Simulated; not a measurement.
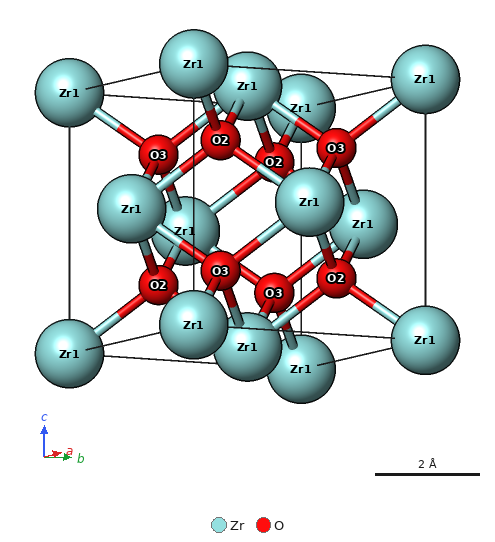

*The structure (ball-and-stick view of the cell 4 times as large as that of the calculation, set on its symmetry axes, seen at an oblique angle; atoms are numbered from 1 in the order of the input).*

## Single-point calculation, with input and output: ZrO2

System: ZrO2 (Fm-3m, 3 atoms in the cell).
Method: DFT, hse6, plane waves, PAW.

The structure was built on a prototype by a generator. The geometry comes from this level: r2SCAN.

### Input
```yaml
crystal:
  lattice:
    - [0.0, 2.5447135875, 2.5447135875]
    - [2.5447135875, 0.0, 2.5447135875]
    - [2.5447135875, 2.5447135875, 0.0]
  atoms:
    - { symbol: Zr, position: [0.0, 0.0, 0.0] }
    - { symbol: O, position: [0.25, 0.25, 0.25] }
    - { symbol: O, position: [0.75, 0.75, 0.75] }
kpoints:
  mp_grid: { grid: [6, 6, 6] }
hamiltonian:
  xc: hse6
scf:
  occupations: { method: fixed }
  n_extra_bands: 4
output:
  forces: true
  stress: true
  eigenvalues: true
```

Launched with:
```bash
dft run input.yaml --threads 4 --pin off --max-ram 3686MiB --backend cpu --events-out ev --progress --plain --runs-dir out
```

### Output
```
Error: YAML parse error: error: line 13 column 7: hamiltonian.xc: unknown variant `hse6`, expected one of `lda`, `lda-pw`, `pw92`, `pbe`, `pbesol`, `rpbe`, `revpbe`, `blyp`, `pbe0`, `revpbe0`, `b3lyp`, `b3lyp5`, `hse06`, `wpbeh`, `hiss`, `lc_wpbe`, `cam_b3lyp`, `hf`, `r2scan`, `r2scanh`, `r2scan0`, `r2scan50`
  --> <input>:13:7
   |
11 |   mp_grid: { grid: [6, 6, 6] }
12 | hamiltonian:
13 |   xc: hse6
   |       ^ hamiltonian.xc: unknown variant `hse6`, expected one of `lda`, `lda-pw`, `pw92`, `pbe`, `pbesol`, `rpbe`, `revpbe`, `blyp`, `pbe0`, `revpbe0`, `b3lyp`, `b3lyp5`, `hse06`, `wpbeh`, `hiss`, `lc_wpbe`, `cam_b3lyp`, `hf`, `r2scan`, `r2scanh`, `r2scan0`, `r2scan50`
14 | scf:
15 |   occupations: { method: fixed }
   |
```

### What the run reported

```csv
quantity,value
outcome,refused by the program
space group (tolerance 0.01 Å),Fm-3m (225)
hardware,"4 threads of Arm Neoverse V2, 24 GiB of memory available, shared host"
```

### Diagnosis

Some settings of this run were drawn to be unusual or wrong. The program refused the input: “YAML parse error: error: line 13 column 7: hamiltonian.xc: unknown variant `hse6`, expected one of `lda`, `lda-pw`, `pw92`, `pbe`, `pbesol`, `rpbe`, `revpbe`, `blyp`, `pbe0`, `revpbe0`, `b3lyp`, `b3lyp5`, `hse06`, `wpbeh`, `hiss`, `lc_wpbe`, `cam_b3lyp`, `hf`, `r2scan`, `r2scanh`, `r2scan0`, `r2scan50` --> …”

The run behind this (3 atoms in its input) lasted 0.01 s of wall time on 4 threads of Arm Neoverse V2. The machine was shared with other jobs. The program was a development build.
